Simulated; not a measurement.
KF

The calculation's input:

```
crystal:
  lattice:
    - [0.0, 2.9763631419, 2.9763631419]
    - [2.9763631419, 0.0, 2.9763631419]
    - [2.9763631419, 2.9763631419, 0.0]
  atoms:
    - { symbol: K, position: [0.75, 0.75, 0.75] }
    - { symbol: F, position: [0.0, 0.0, 0.0] }
basis:
  ecutwfc: 500
kpoints:
  mp_grid: { grid: [8, 8, 8] }
  band_path:
    path:
      - [[0.0, 0.0, 0.0], [-0.5, -0.5, 0.0], [-0.375, -0.375, 0.25]]
      - [[-0.375, 0.0, 0.375], [0.0, 0.0, 0.0], [0.0, 0.0, 0.5], [-0.5, -0.25, 0.25], [-0.5, -0.5, 0.0]]
    npoints: 14
hamiltonian:
  xc: r2scan
scf:
  occupations: { method: gaussian, width: 0.02 }
  n_extra_bands: 6
output:
  forces: true
  stress: true
  eigenvalues: true
  populations: true
  dos: { projected: true, de: 0.02, nscf_kmesh: { grid: [12, 12, 12] } }
  bader: true
  write_density: true
  write_potential: true
  elf: true
  volumetric_format: npy
```

Run with:

```sh
dft run input.yaml --threads 1 --pin off --max-ram 2048MiB --backend cpu --events-out ev --progress --plain --runs-dir out
```

Below, planes, directions and counts refer to the conventional cell (a = 5.95 Å, b = 5.95 Å, c = 5.95 Å, α = 90.00°, β = 90.00°, γ = 90.00°).

Space group F-43m; a structure generated by program, which may or may not match a known phase.

Theory: DFT r2SCAN, scalar-relativistic, plane waves, PAW.

The density is the valence pseudo-density of a PAW calculation; it isn't the true density close to the nuclei.

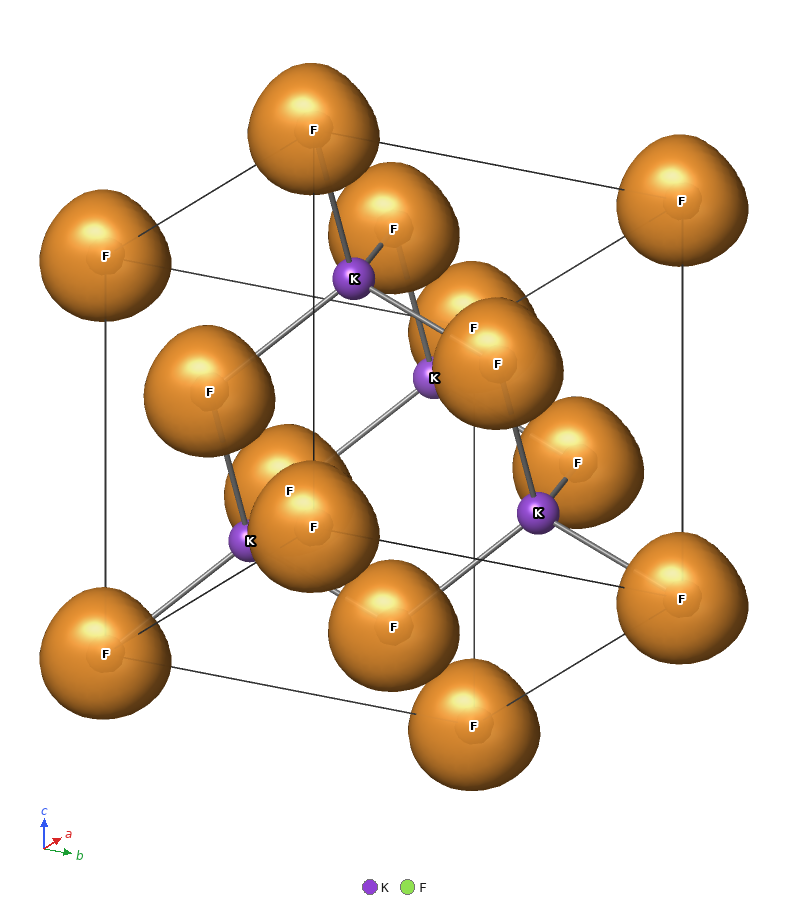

Figure 1. Isosurface of the electron localisation function at 0.65 (orange), seen at an oblique angle. Only the valence region is drawn (cores and ρ < 0.01 e/Å³ removed). Sticks mark near contacts.

> Identify the bonds, lone pairs and shells in this picture.

The surface consists of four regions wrapped around F (the valence shell of each), counted in one cell of 8 atoms. Regions shared between cells count once.


K–F (2.58 Å): the ELF is about 0.05 at the midpoint; a closed-shell, largely ionic contact.

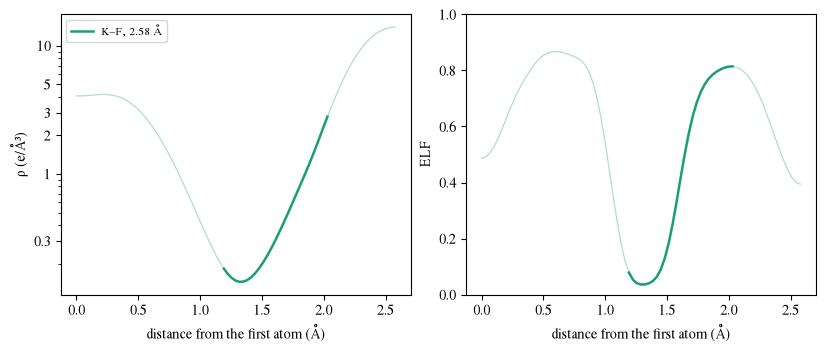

Figure 2. Valence charge density (pseudo) and ELF along straight lines between neighbouring atoms. Thin, pale parts lie inside the atomic spheres.

> What can be read from the curves?

K–F (2.58 Å): the density is about 0.15 e/Å³ at the midpoint; the ELF is about 0.05 at the midpoint; a closed-shell, largely ionic contact.

> What Bader charges does the calculation give?

Electrons move from K towards F. Bader charges: K +0.88 and F −0.88 e.

> Does the calculation give a band gap?

It is gapped, with a Kohn–Sham gap of 5.6 eV at the computed k-points (the band edges may lie off the mesh, which would make the gap smaller).

Cost: the r2SCAN single point behind this (2 atoms in its input) took 27 s of wall time on one thread of Arm Neoverse V1, with a peak memory of 0.42 GiB. The host was shared with other jobs. The program was a development build.
